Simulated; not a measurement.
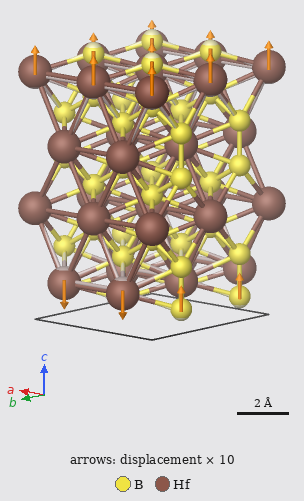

A relaxation of a slab of composition HfB₂ (cut from the P6/mmm phase). The starting structure is drawn faded, the final one solid; orange arrows show the displacements, 10 times their true length.

The picture is a ball-and-stick view of the 2 × 2 repeat of the cell, outlined in the plane, without the vacuum, seen from a free direction.

The slab is the (1 0 0) face of HfB2.

Theory: DFT PBE, scalar-relativistic, plane waves, PAW.

Input
```yaml
crystal:
  lattice:
    - [3.1451685378, 0.0, 0.0]
    - [0.0, 3.4870323116, 0.0]
    - [0.0, 0.0, 24.9872514608]
  atoms:
    - { symbol: B, position: [0.0, 0.5, 0.3001530605] }
    - { symbol: Hf, position: [0.5, 0.0, 0.3364888677] }
    - { symbol: B, position: [0.0, 0.5, 0.3728246749] }
    - { symbol: B, position: [0.5, 0.5, 0.4091604821] }
    - { symbol: Hf, position: [0.0, 0.0, 0.4454962892] }
    - { symbol: B, position: [0.5, 0.5, 0.4818320964] }
    - { symbol: B, position: [0.0, 0.5, 0.5181679036] }
    - { symbol: Hf, position: [0.5, 0.0, 0.5545037108] }
    - { symbol: B, position: [0.0, 0.5, 0.5908395179] }
    - { symbol: B, position: [0.5, 0.5, 0.6271753251] }
    - { symbol: Hf, position: [0.0, 0.0, 0.6635111323] }
    - { symbol: B, position: [0.5, 0.5, 0.6998469395] }
basis:
  ecutwfc: 420
kpoints:
  mp_grid: { grid: [11, 10, 1] }
hamiltonian:
  xc: pbe
scf:
  occupations: { method: gaussian, width: 0.1 }
output:
  forces: true
  eigenvalues: true
relax:
  adjacent_minimum: "off"
  f_tol: 0.02
  max_steps: 60
efield:
  axis: 3
  dipole_correction: true
  ramp_width: 0.04
```

Run as
```bash
dft run input.yaml --threads 2 --pin off --max-ram 5632MiB --backend cpu --events-out ev --progress --plain --runs-dir out
```

### Describe the change and its energy.

The largest moves relative to the layer's centre, 0.12 Å, are those of Hf2 and Hf11. Hf11 goes along the normal (+c). Largest moves by element: Hf 0.12 Å, B 0.11 Å. The lattice vectors keep their values. Some distances before and after: Hf2–Hf5 3.145 → 3.250 Å, B10–B12 1.816 → 1.721 Å, B9–Hf11 2.517 → 2.600 Å, B1–Hf2 2.517 → 2.444 Å. Bond angles that change, for instance: Hf2–B1–Hf2 137.7° → 147.7°, Hf2–B1–B3 68.9° → 73.9°, Hf2–B1–Hf2 87.7° → 91.0°. The energy falls by 0.363 eV per cell of the calculation in 4 geometry steps. Largest force component: 1.7 eV/Å at the start, 0.0066 eV/Å at the end.

The PBE relaxation behind this (12 atoms in its input) took 4.1 min (wall time) on 2 threads of Arm Neoverse V1, with a peak memory of 0.89 GiB. The host was shared, so the time is rough. The program was a development build.
